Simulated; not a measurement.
## Wannier-function calculation, with input and output: LaSb

The run: Wannier-function calculation of LaSb (P6₃/mmc, 4 atoms in the cell). Method and program: maximally localised Wannier functions of r2SCAN bands, plane waves, PAW, no spin polarisation.

The structure was built on a prototype by a generator. The geometry comes from this level: r2SCAN. It belongs to a series of runs on one base structure; here: anion s p. Figures and captions count atoms from 1; the log counts them from 0 in places.

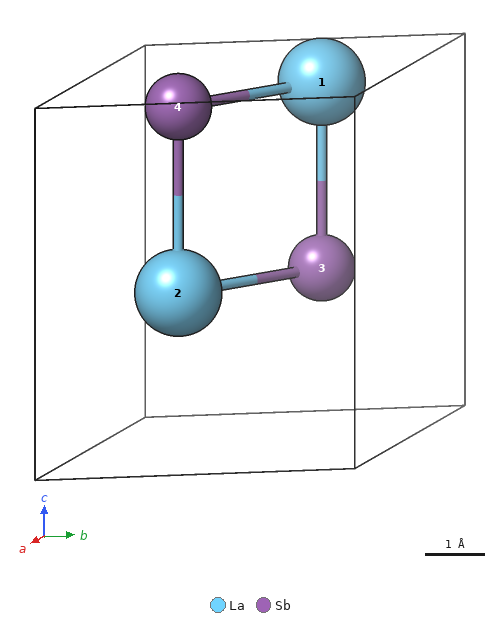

Figure 1. The input geometry (ball-and-stick view of the cell of the calculation, seen slightly off an axis; atoms are numbered from 1 in the order of the input). Near neighbours in the crystal (not all of them lie inside the picture): La has 5 Sb at 3.21 to 3.25 Å; Sb has 5 La at 3.21 to 3.25 Å.

### Key numbers

| quantity | value |
| --- | --- |
| outcome | converged |
| space group (tolerance 0.01 Å) | P6₃/mmc (194) |
| electrons treated | 52 |
| free energy | −25532.6910 eV |
| total spread of the Wannier functions | 27.755 Å² |
| Fermi energy | 7.104 eV |
| band gap | 0.18 eV |
| hardware | 4 threads of Arm Neoverse V2, 24 GiB of memory available, shared host |
| wall time | 17 s (CPU time 65 s) |
| peak memory | 0.97 GiB |

Warnings of the run: the eigensolver left some states unconverged; the structure was made exactly symmetric. Spin-orbit coupling is left out, which matters for Sb.

### Input file
```yaml
crystal:
  lattice:
    - [5.5550743771, 0.0, 0.0]
    - [-2.7775371885, 4.8108355305, 0.0]
    - [0.0, 0.0, 6.5014741786]
  atoms:
    - { symbol: La, position: [0.3333333333, 0.6666666667, -0.0624990154] }
    - { symbol: La, position: [0.6666666667, 0.3333333333, 0.4375009846] }
    - { symbol: Sb, position: [0.3333333333, 0.6666666667, 0.4374990154] }
    - { symbol: Sb, position: [0.6666666667, 0.3333333333, 0.9374990154] }
kpoints:
  mp_grid: { grid: [6, 6, 4] }
  band_path:
    path:
      - [[0.0, 0.0, 0.0], [0.5, -9.653571959706e-18, -3.19000196101e-35], [0.3333333333333, 0.3333333333333, -2.903608966332e-35], [0.0, 0.0, 0.0], [-1.520479517694e-51, 5.528188058509e-52, 0.5], [0.5, -9.653571959706e-18, 0.5], [0.3333333333333, 0.3333333333333, 0.5], [-1.520479517694e-51, 5.528188058509e-52, 0.5]]
      - [[0.5, -9.653571959706e-18, 0.5], [0.5, -9.653571959706e-18, -3.19000196101e-35]]
      - [[0.3333333333333, 0.3333333333333, 0.5], [0.3333333333333, 0.3333333333333, -2.903608966332e-35]]
    npoints: 10
hamiltonian:
  xc: r2scan
scf:
  occupations: { method: fermi_dirac, width: 0.02 }
  n_extra_bands: 6
output:
  forces: false
  stress: false
  eigenvalues: true
  wannier:
    kmesh: [6, 6, 4]
    projections: [{ species: Sb, l: s, shell: 5 }, { species: Sb, l: p, shell: 5 }]
    minimise: true
    write_hr: true
    conv_tol: 1.0e-08
    max_iter: 3000
```

### File wannier.win
```
! dft wannier90 interface
! projections by site (counted from 0) and shell: 2 5S, 3 5S, 2 5P, 3 5P
! states of the run's bands (counted from 1): 19-26
! their least projectability: 0.7380
num_bands = 8
num_wann  = 8
num_iter  = 2000
conv_tol = 1e-8
conv_window = 5
guiding_centres = true
shell_list = 2 1
write_hr = true

begin unit_cell_cart
Ang
       5.5550743771111915  -2.8867616276060214e-11                      0.0
      -2.7775371885305957        4.810835530504742                      0.0
                      0.0                      0.0             6.5014741786
end unit_cell_cart

begin atoms_frac
La        0.3333333333333333       0.6666666666666666     -0.06249999999999998
La        0.6666666666666666       0.3333333333333333                   0.4375
Sb        0.3333333333333333       0.6666666666666666                   0.4375
Sb        0.6666666666666666       0.3333333333333333                   0.9375
end atoms_frac

mp_grid = 6 6 4
```

Run as:
```bash
dft run input.yaml --threads 4 --pin off --max-ram 3686MiB --backend cpu --events-out ev --progress --plain --runs-dir out
```

### The program's output
```
Warning: the atoms were moved onto the symmetric positions of the space group found under crystal.symmetry.tolerance 1.0e-5 (fractional; no operation is sought that the atoms, as they stand in a round, miss by more than twice it, and no atom is moved by as much as it), and the run uses the moved positions. Before a round's move an operation carried an atom to 1.28e-5 Å from where it should land, the largest such distance. Atom 0 (counting from 0) moved farthest, by 6.40e-6 Å; the longest move in fractions of the cell, of whichever atom, is 0.09 of the tolerance, in 1 round. To run the atoms as typed, lower crystal.symmetry.tolerance until the operations that they miss are no longer found, or set crystal.symmetry.detect: false (a key that needs symmetry detection or time reversal refuses this as the deck is read). The positions used, in the order of the run's atom list: position: [0.3333333333333333, 0.6666666666666666, -0.06249999999999998]; position: [0.6666666666666666, 0.3333333333333333, 0.4375]; position: [0.3333333333333333, 0.6666666666666666, 0.4375]; position: [0.6666666666666666, 0.3333333333333333, 0.9375]; The lattice was moved too: crystal.lattice keeps the space group found at crystal.symmetry.tolerance 1.0e-5 only nearly: the operation that it misses by the most changes a squared length by the fraction 2.08e-11. The run uses the lattice that is a stretch of the typed one, with no rotation, onto the one that keeps every operation to a double's rounding (on a very oblique basis the stretch itself rounds by more); the deck's lattice vector that moved farthest moved by 3.10e-11 Å. To run the lattice as typed, set crystal.symmetry.detect: false, as for the atoms. crystal.lattice made exact, in Å and degrees: [[5.5550743771111915, -2.8867616276060214e-11, 0.0], [-2.7775371885305957, 4.810835530504742, 0.0], [0.0, 0.0, 6.5014741786]]. Pasted over the deck's crystal.lattice, beside positions in fractional coordinates, it runs the same cell (given as lengths and angles, that cell in the form's own orientation, a rigid turn of the misfit's size from the one run here, for which a checkpoint.post_process_only pass over this run's state can be refused: where this run relaxes nothing, give such a pass this deck's own crystal.lattice, as typed; behind a relaxation, as crystal.lattice, the state's own cell, identity.cell in its checkpoint.json), and a matrix so pasted ends this notice, except on a very skew basis of the lattice, where the rounding of the pasted numbers themselves can read as a misfit: the cell is then moved again, and that move is told again. The lattice as run is in this notice's lattice.as_run_ang field (Run.prep()["deck_notices"] in Python, the deck_notice line of an events file, deck_notices of dft run --dry-run=json, or deck_notices in record.json in the deck's checkpoint.write directory).
La: projections on atomic orbitals take those of the free atom [Kr 4d10] 4f0 5s2 5p6 5d1 6s2, of charge +0.00 (hamiltonian.pseudopotentials.projection_atoms); the dataset's partial waves leave at most 1.9e-5 of an orbital's norm unspanned inside its sphere
scf.n_extra_bands = 6 over 26 filled bands (N_el = 52.0): the run solves 32 bands
Engine: dft, aarch64-unknown-linux-gnu
Pseudopotentials: kind: paw
Pseudopotential: La, paw, valence charge 11, recommended cutoff 500 eV (meta_gga), La.paw
Pseudopotential: Sb, paw, valence charge 15, recommended cutoff 500 eV (meta_gga), Sb.paw
Functional definition: r2SCAN
  parameter k0 = 0.174
  parameter k1 = 0.065
  parameter a1 = 4.9479
  exchange = r2scan_x(k0 = k0, k1 = k1, a1 = a1)
  correlation = r2scan_c
Crystal: 4 atoms, lattice volume = 173.749 Å³
Basis set: ecut = 500 eV, 4445 PW (Γ), exchange–correlation on 180×180×192 points (64 copies of the dense FFT grid, shifted against one another)
Bands: 32, of which v1, the nominal top of the filled ones, is band 26 counted from 1 (25 counted from 0)
Symmetry: 24 space group operations
Space group: P63/mmc (ITA 194), of the structure as read, at distance tolerance 5.6e-5 Å
k-points: 21 of 144
Non-local potential: La, projectors of the file, l = 0: 3, l = 1: 2, l = 2: 2, l = 3: 3
Non-local potential: Sb, projectors of the file, l = 0: 2, l = 1: 2, l = 2: 2, l = 3: 2
PAW form: soft (Blöchl's): semilocal exchange-correlation on the pseudo side does not see the compensation charge
PAW frozen core: La, regenerated for the run's functional (the file was generated under x = pbe(κ = 0.804, μ = 0.2195149727645171), c = pbe(β = 0.06672455060314922))
PAW frozen core: Sb, regenerated for the run's functional (the file was generated under x = pbe(κ = 0.804, μ = 0.2195149727645171), c = pbe(β = 0.06672455060314922))
PAW one-centre angular grid: La, 974 points (default); XC on 160 Gauss nodes
PAW one-centre angular grid: Sb, 590 points (default); XC on 160 Gauss nodes
Initial density: superposition of atomic densities (neutral atoms: chi_scale 0, normalization atom), corrected by the library's trained network
Initial wavefunctions: pseudopotential atomic-orbital guess
Functional: x = r2scan, c = r2scan; τ floored in thin density (d = 2e-4 eV/Å³)
SCF iter   1: F=—  HF=-25532.658815 eV  |F-HF|=—  |Δ(HF+E_count)|=         —  Δρ=7.43e-3  dr2=1.63e-1  dr2_τ=9.94e-3  ethr=1.77e-3  ⟨swp⟩=8.8  Hψ=3398  notcnv=0
preconditioner: auto → Resta (q_TF=auto, 2.231 Å⁻¹)  ε∞=5.3  [insulator: Δε(μ)=0.127 eV  Ē_g=5.409 eV  σ=0.020 eV  W_gap=0.91  n_scr=22 (ndim 8)  ℏωp=11.3 eV  f_vac=0.117  D(μ)=0.08/eV (n_scr^D=0)  ε∞_Penn≈5.3]
SCF iter   2: F=—  HF=-25532.695957 eV  |F-HF|=—  |Δ(HF+E_count)|=   3.71e-2  Δρ=3.06e-3  dr2=2.95e-2  dr2_τ=1.29e-3  ethr=3.14e-4  ⟨swp⟩=6.1  Hψ=1727  notcnv=0  defer=26
SCF iter   3: F=—  HF=-25532.690403 eV  |F-HF|=—  |Δ(HF+E_count)|=   5.55e-3  Δρ=8.10e-4  dr2=1.15e-3  dr2_τ=7.94e-5  ethr=5.67e-5  ⟨swp⟩=6.8  Hψ=1665  notcnv=0  defer=28
SCF iter   4: F=—  HF=-25532.690879 eV  |F-HF|=—  |Δ(HF+E_count)|=   4.77e-4  Δρ=2.90e-4  dr2=3.18e-4  dr2_τ=4.08e-6  ethr=2.22e-6  ⟨swp⟩=2.4  Hψ=1333  notcnv=0  defer=27
SCF iter   5: F=—  HF=-25532.690967 eV  |F-HF|=—  |Δ(HF+E_count)|=   8.76e-5  Δρ=9.40e-5  dr2=5.20e-5  dr2_τ=6.02e-7  ethr=6.11e-7  ⟨swp⟩=3.3  Hψ=1295  notcnv=0  defer=27
SCF iter   6: F=—  HF=-25532.691041 eV  |F-HF|=—  |Δ(HF+E_count)|=   7.42e-5  Δρ=3.68e-5  dr2=3.45e-6  dr2_τ=2.40e-8  ethr=1.00e-7  ⟨swp⟩=2.2  Hψ=1043  notcnv=0  defer=27
SCF iter   7: F=—  HF=-25532.691043 eV  |F-HF|=—  |Δ(HF+E_count)|=   1.52e-6  Δρ=8.86e-6  dr2=2.35e-7  dr2_τ=3.19e-9  ethr=6.64e-9  ⟨swp⟩=2.0  Hψ=1178  notcnv=0  defer=26
SCF iter   8: F=-25532.691043 eV  HF=-25532.691043 eV  |F-HF|=7.22e-9  |Δ(HF+E_count)|=   7.15e-8  Δρ=3.07e-6  dr2=2.57e-8  dr2_τ=3.18e-10  ethr=1.92e-10  ⟨swp⟩=14.8  Hψ=3052  notcnv=0
SCF 1 converged in 8 iterations: F = -25532.691043 eV  dr2 = 2.57e-8
  greatest PAW one-centre occupation: 0.993 electrons in one spin orbital (limit 2), on the Sb atom at site 3 (counted from 0), in its partial waves of l = 2
NSCF: frozen V_eff on 93 k-points
NSCF: frozen V_eff on 25 k-points
WARN: eigensolver did not converge in 25 slots of this pass, the one above among them; of largest residual over every band (k=9): 3 band(s) unlocked (lowest unlocked band 29, counted from 0; max residual 1.33e-1 eV among the unlocked bands, 1.33e-1 eV over every band); of lowest unlocked band (k=5): band 27
the Wannier pass solved 25 of the 144 points of its mesh, and has the states at the others by symmetry: states obtained by the crystal's operations at points that were solved too leave a residual of 4.28e-13 eV (read by the count's bands and the next), within 5.56e-6 eV
SCF converged after 8 iterations
Free energy (F): -25532.691043 eV
Harris-Foulkes:  -25532.691043 eV  (|F-HF|=7.22e-9)
Internal energy: -25532.690995 eV  (E = F + TS)
E sigma→0 (E₀):  -25532.691019 eV
Entropy (-TS):   -0.000048 eV (-0.012 meV/atom)
Fermi energy:    7.103614 eV
--- Per-component energies (eV) ---
  E_band       = -602.820119
  E_kinetic    = 794.451937
  E_local      = -5057.218070  (includes V_loc(G=0)·N_el)
  E_nonlocal   = 916.308234
  E_hartree    = 2191.973306
  E_xc         = -518.040418
  E_vxc        = -524.470347  (∫ρ·V_xc dr)
  E_paw        = -20082.536895  (= ΣΔE_a)
  E_vpaw       = -1145.837254  (= ΣTr[D̂ρ^β])
  E_aug_tail   = -0.000001  (compensation charges beyond the density's cutoff)
  E_vtau       = 30.005010  (kinetic-family band-sum trace: ∫τ·v_τ [+ j·A + Jᵃ·Aᵃ] dr)
  E_ewald      = -3778.778186
  E_core_change = 1.149099  (= ΣΔE_core)
  E_smearing   = -0.000048  (= −TS)
  E_closure    = -0.000000  (closes the sum)
  Σ components = -25532.691043   (vs F -25532.691043, Δ=0.00e0)
--- Band table (eV; the first three rows and the last of 21) ---
  k-point 0: bands = ["-27.1404", "-27.1231", "-21.3925", "-21.3853", "-21.3839", "-21.3839", "-21.3836", "-21.3836", "-21.3648", "-21.3648", "-21.3619", "-21.3619", "-10.4796", "-10.4405", "-10.4405", "-10.3634", "-10.3634", "-10.2838", "-2.1058", "-1.6201", "5.2430", "5.2430", "5.3274", "5.3274", "5.5637", "7.0208", "8.0190", "8.0190", "8.4539", "8.9520", "8.9520", "9.0588"]
  k-point 1: bands = ["-27.1373", "-27.1251", "-21.3934", "-21.3884", "-21.3839", "-21.3839", "-21.3837", "-21.3837", "-21.3644", "-21.3644", "-21.3623", "-21.3623", "-10.4562", "-10.4288", "-10.4288", "-10.3742", "-10.3742", "-10.3185", "-1.9016", "-1.5386", "5.0293", "5.1696", "5.1696", "5.2100", "5.2100", "5.8131", "8.4078", "8.4078", "8.5749", "8.9722", "8.9722", "8.9753"]
  k-point 2: bands = ["-27.1307", "-27.1307", "-21.3929", "-21.3929", "-21.3838", "-21.3838", "-21.3838", "-21.3838", "-21.3633", "-21.3633", "-21.3633", "-21.3633", "-10.4011", "-10.4011", "-10.4011", "-10.4011", "-10.3929", "-10.3929", "-1.5659", "-1.5659", "4.7738", "4.7738", "5.1048", "5.1048", "5.1048", "5.1048", "8.8051", "8.8051", "8.8800", "8.8800", "8.8800", "8.8800"]
  k-point 20: bands = ["-27.1296", "-27.1296", "-21.3952", "-21.3952", "-21.3829", "-21.3829", "-21.3795", "-21.3795", "-21.3635", "-21.3635", "-21.3634", "-21.3634", "-10.5583", "-10.5583", "-10.4296", "-10.4296", "-10.2908", "-10.2908", "-1.1964", "-1.1964", "4.2256", "4.2256", "5.5403", "5.5403", "5.6108", "5.6108", "8.2439", "8.2439", "8.8431", "8.8431", "8.9870", "8.9870"]
Wannier search: line search 1 of at most 3000: gauge-dependent spread (as the search counts it) 7.5707490 Å², largest recent change 2.2e-1 Å² and fall left 5.9e-4 Å² against conv_tol 1.0e-8 Å², 0 stops escaped
```

### File wannier.spreads.toml
```
omega_i_ang2 = 23.863698304547825
omega_d_ang2 = 0.052736825822131926
omega_od_ang2 = 3.838669451520787
omega_total_ang2 = 27.755104581890745
least_projectability = 0.7379781286660646
b_vectors_match_mmn = true
n_iter = 40
converged = true
rejected_fitted_steps = 2

[[wannier]]
r = [2.166893091650241, 1.9561683669717334, 5.879712478014554]
spread = 3.416025586852882

[[wannier]]
r = [-0.6106441968084804, 2.8546682653922684, 3.059815766175195]
spread = 3.4160256468600956

[[wannier]]
r = [0.6106438488503639, 2.8546678488939947, 3.0598159494102104]
spread = 3.416025743530085

[[wannier]]
r = [3.3881813062918216, 1.9561682148133208, 5.879712490025783]
spread = 3.41602581376484

[[wannier]]
r = [0.00000023105246693559868, 3.912334429863152, 3.059816631252403]
spread = 3.4160258936058945

[[wannier]]
r = [2.777537142370897, 0.8985021214269517, 5.8797076203071175]
spread = 3.4160260671640543

[[wannier]]
r = [2.777537215857191, 1.6036087611518743, 6.7657803792009625]
spread = 3.629474824779571

[[wannier]]
r = [0.00000011435568557787659, 3.2072241900205833, 2.1737466705339608]
spread = 3.6294750053324325

[[curvature_check]]
after_line_search = 12
omega_tilde_before_ang2 = 5.336999401058246
krylov_steps = 45
lowest_ritz_value_ang2 = -2.5370192025589806
residual_ang2 = 3.13292121272841e-17
settled = true
first_negative_step = 3
curvature_along_ang2 = -2.452339155813427
angle_rad = 0.7603689585299498
omega_tilde_after_ang2 = 4.621885780760663
outcome = "escaped"

[[curvature_check]]
after_line_search = 40
omega_tilde_before_ang2 = 3.8914062773429188
krylov_steps = 43
lowest_ritz_value_ang2 = 0.20944831116433935
residual_ang2 = 8.39614653055595e-10
settled = true
outcome = "no-negative-curvature"
```

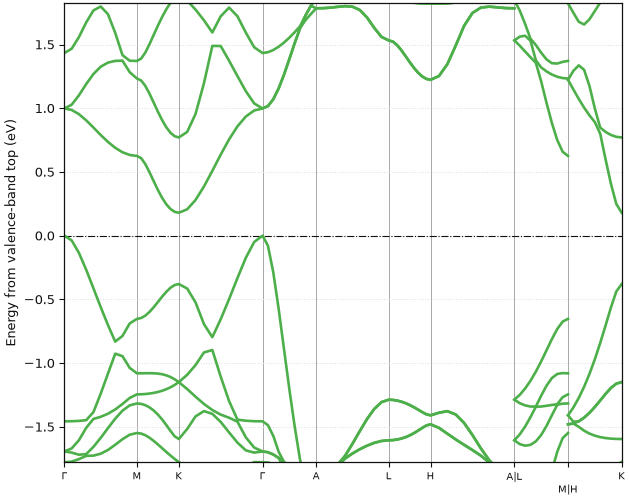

Figure 2. Band structure along Γ–M–K–Γ–A–L–H–A|L–M|H–K, with energies from the valence-band top. There is a gap of 0.18 eV on this path, indirect, from Γ to K.
